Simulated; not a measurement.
## Single-point calculation of C

C (P4₃22, 4 atoms in the cell), computed with DFT, PBE, plane waves, PAW, no spin polarisation.

The structure was made by a generator, so it may or may not be a known phase. Figures and captions count atoms from 1; the log counts them from 0 in places.

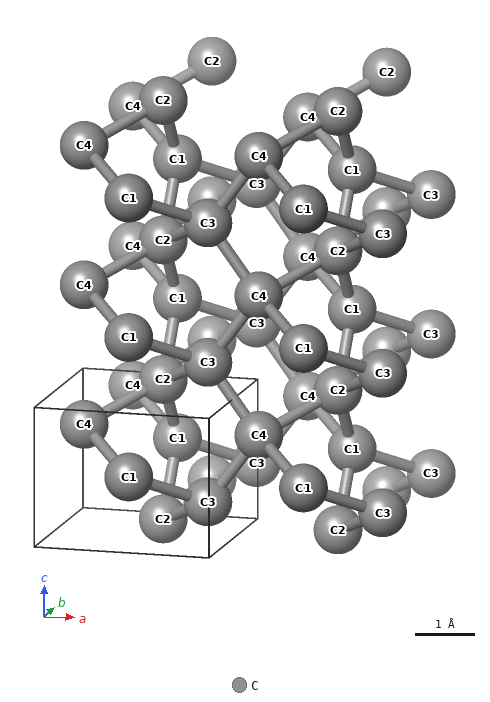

**Figure 1.** The structure as given in the input (ball-and-stick view of the cell of the calculation, repeated 2 × 2 × 3, seen slightly off an axis; atoms are numbered from 1 in the order of the input).

Input file:
```yaml
crystal:
  lattice:
    - [3.1062747723, 0.0, 0.0]
    - [0.0, 3.1062747723, 0.0]
    - [0.0, 0.0, 2.4517015728]
  atoms:
    - { symbol: C, position: [0.5, 0.1458191172, 0.5] }
    - { symbol: C, position: [0.5, 0.8541808828, 0.0] }
    - { symbol: C, position: [0.8541808828, 0.5, 0.25] }
    - { symbol: C, position: [0.1458191172, 0.5, 0.75] }
basis:
  ecutwfc: "44.1 Ry"
kpoints:
  mp_grid: { grid: [10, 10, 12] }
hamiltonian:
  xc: pbe
scf:
  occupations: { method: gaussian, width: 0.02 }
output:
  forces: true
  eigenvalues: true
  stress: true
```

Hardware: 1 thread of Arm Neoverse V1, 24 GiB of memory available, shared host.

Command:
```bash
dft run input.yaml --threads 1 --pin off --max-ram 2560MiB --backend cpu --events-out ev --progress --plain --runs-dir out
```

What the program printed:
```
Engine: dft, aarch64-unknown-linux-gnu
Pseudopotentials: kind: paw
Pseudopotential: C, paw, valence charge 4, recommended cutoff 420 eV (normal), C.paw
Functional definition: PBE
  parameter kappa = 0.804
  parameter beta = 0.06672455060314922
  exchange = pbe_x(kappa = kappa, mu = beta*pi^2/3)
  correlation = pbe_c(beta = beta)
Crystal: 4 atoms, lattice volume = 23.656 Å³
Basis set: ecut = 600.0110667240353 eV, 761 PW (Γ), exchange–correlation on 50×50×40 points (8 copies of the dense FFT grid, shifted against one another)
Bands: 12, of which v1, the nominal top of the filled ones, is band 8 counted from 1 (7 counted from 0)
Symmetry: 8 space group operations
Space group: P4322 (ITA 95), of the structure as read, at distance tolerance 2.9e-5 Å
k-points: 147 of 1200 (time reversal used)
Non-local potential: C, projectors of the file, l = 0: 2, l = 1: 2, l = 2: 1
PAW form: soft (Blöchl's): semilocal exchange-correlation on the pseudo side does not see the compensation charge
PAW one-centre angular grid: C, 110 points (default); XC on 64 Gauss nodes
Initial density: superposition of atomic densities (neutral atoms: chi_scale 0, normalization atom), corrected by the library's trained network
Initial wavefunctions: pseudopotential atomic-orbital guess
Functional: x = pbe(κ = 0.804, μ = 0.2195149727645171), c = pbe(β = 0.06672455060314922)
SCF iter   1: F=—  HF=-998.861263 eV  |F-HF|=—  |Δ(HF+E_count)|=         —  Δρ=1.16e-2  dr2=1.35e-2  ethr=1.77e-3  ⟨swp⟩=6.0  Hψ=10072  notcnv=0
preconditioner: auto → none  [insulator: Δε(μ)=1.084 eV  Ē_g=14.874 eV  σ=0.020 eV  W_gap=1.00  n_scr=4 (ndim 8)  ℏωp=30.5 eV  f_vac=0.000  D(μ)=0.00/eV (n_scr^D=0)  ε∞_Penn≈5.2]
SCF iter   2: F=—  HF=-998.858891 eV  |F-HF|=—  |Δ(HF+E_count)|=   2.37e-3  Δρ=5.34e-3  dr2=2.55e-3  ethr=8.41e-5  ⟨swp⟩=2.4  Hψ=3737  notcnv=0
SCF iter   3: F=—  HF=-998.858766 eV  |F-HF|=—  |Δ(HF+E_count)|=   1.25e-4  Δρ=5.09e-4  dr2=2.81e-5  ethr=1.59e-5  ⟨swp⟩=3.0  Hψ=3528  notcnv=0
SCF iter   4: F=—  HF=-998.858783 eV  |F-HF|=—  |Δ(HF+E_count)|=   1.66e-5  Δρ=1.27e-4  dr2=1.15e-6  ethr=1.76e-7  ⟨swp⟩=2.5  Hψ=2813  notcnv=0
iter 5 did not close the SCF: its close was put off for the readings that it lacked (scf_convergence_deferred on its scf_iter line)
SCF iter   5: F=-998.858783 eV  HF=-998.858783 eV  |F-HF|=1.36e-8  |Δ(HF+E_count)|=   7.49e-7  Δρ=1.37e-5  dr2=1.50e-8  ethr=7.16e-9  ⟨swp⟩=2.6  Hψ=2946  notcnv=0
SCF iter   6: F=-998.858783 eV  HF=-998.858783 eV  |F-HF|=4.52e-10  |Δ(HF+E_count)|=   1.53e-8  Δρ=2.06e-6  dr2=3.82e-10  ethr=9.36e-11  ⟨swp⟩=2.0  Hψ=5757  notcnv=0
SCF 1 converged in 6 iterations: F = -998.858783 eV  dr2 = 3.82e-10
  greatest PAW one-centre occupation: 0.646 electrons in one spin orbital (limit 2), on the C atom at site 3 (counted from 0), in its partial waves of l = 0
SCF converged after 6 iterations
Free energy (F): -998.858783 eV
Harris-Foulkes:  -998.858783 eV  (|F-HF|=4.52e-10)
Internal energy: -998.858783 eV  (E = F + TS)
E sigma→0 (E₀):  -998.858783 eV
Fermi energy:    14.178970 eV
--- Per-component energies (eV) ---
  E_band       = 65.470334
  E_kinetic    = 361.057064
  E_local      = -249.061759  (includes V_loc(G=0)·N_el)
  E_nonlocal   = 107.090584
  E_hartree    = 55.464167
  E_xc         = -192.862045
  E_vxc        = -239.321084  (∫ρ·V_xc dr)
  E_paw        = -395.771731  (= ΣΔE_a)
  E_vpaw       = -25.222714  (= ΣTr[D̂ρ^β])
  E_aug_tail   = 0.000004  (compensation charges beyond the density's cutoff)
  E_ewald      = -684.775068
  E_smearing   = -0.000000  (= −TS)
  E_closure    = -0.000000  (closes the sum)
  Σ components = -998.858783   (vs F -998.858783, Δ=0.00e0)
--- Forces (eV/Å), atoms counted from 1 ---
  atom   1  C     -0.00000000    -0.00328068     0.00000000
  atom   2  C     -0.00000000     0.00328068     0.00000000
  atom   3  C      0.00328068     0.00000000     0.00000000
  atom   4  C     -0.00328068     0.00000000     0.00000000
  max |Σ_I F_I| component: 4.44e-16 eV/Å
--- Stress (GPa, compression-positive) ---
        0.002598       0.000000       0.000000
        0.000000       0.002598       0.000000
        0.000000       0.000000       0.080938
  P = ⅓ Tr σ = 0.0287 GPa (0.287 kbar)
--- Band table (eV; the first three rows and the last of 147) ---
  k-point 0: bands = ["-8.5311", "0.7034", "3.4948", "3.4948", "6.7988", "9.1722", "9.1722", "13.1451", "17.1433", "17.1433", "20.8380", "22.2337"]
  k-point 1: bands = ["-8.3943", "0.8087", "3.4162", "3.6867", "6.9008", "7.4639", "10.1505", "13.0381", "16.8792", "17.5598", "19.9750", "22.1489"]
  k-point 2: bands = ["-7.9842", "1.1232", "3.0739", "4.0618", "5.9258", "7.1883", "10.0051", "12.6745", "16.6942", "18.0398", "18.4310", "21.9254"]
  k-point 146: bands = ["0.5858", "0.5858", "0.8685", "0.8685", "2.1976", "2.1976", "7.9212", "7.9212", "20.5692", "20.5692", "20.7104", "20.7104"]
```

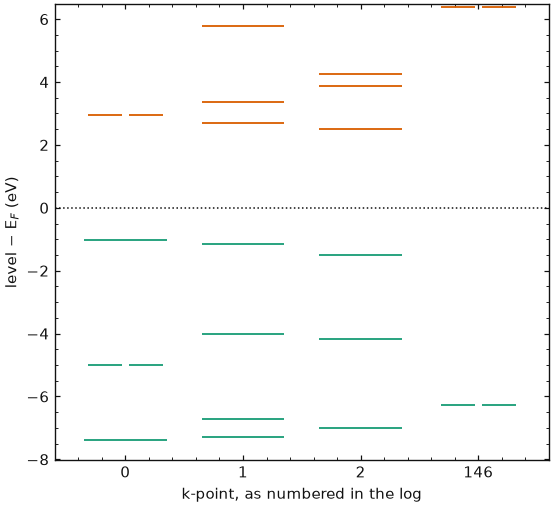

**Figure 2.** Kohn–Sham levels near the Fermi level (dotted) at the few k-points that the log prints; levels within 0.02 eV of each other stand side by side. Among these points the highest filled and lowest empty levels are 3.55 eV apart; the gap on the full mesh, 1.06 eV, has an edge at a point that isn't printed.

Key numbers:

```tsv
quantity	value
outcome	converged
space group (tolerance 0.01 Å)	P4₃22 (95)
electrons treated	16
free energy	−998.8588 eV
Fermi energy	14.179 eV
gap on the k-point mesh	1.06 eV
pressure	0.03 GPa
largest force (length of the vector)	0.003 eV/Å
wall time	6.2 s
peak memory	0.34 GiB
```

Notes:

Settings noted for this run: basis.ecutwfc set to 44.1 Ry (from 420).
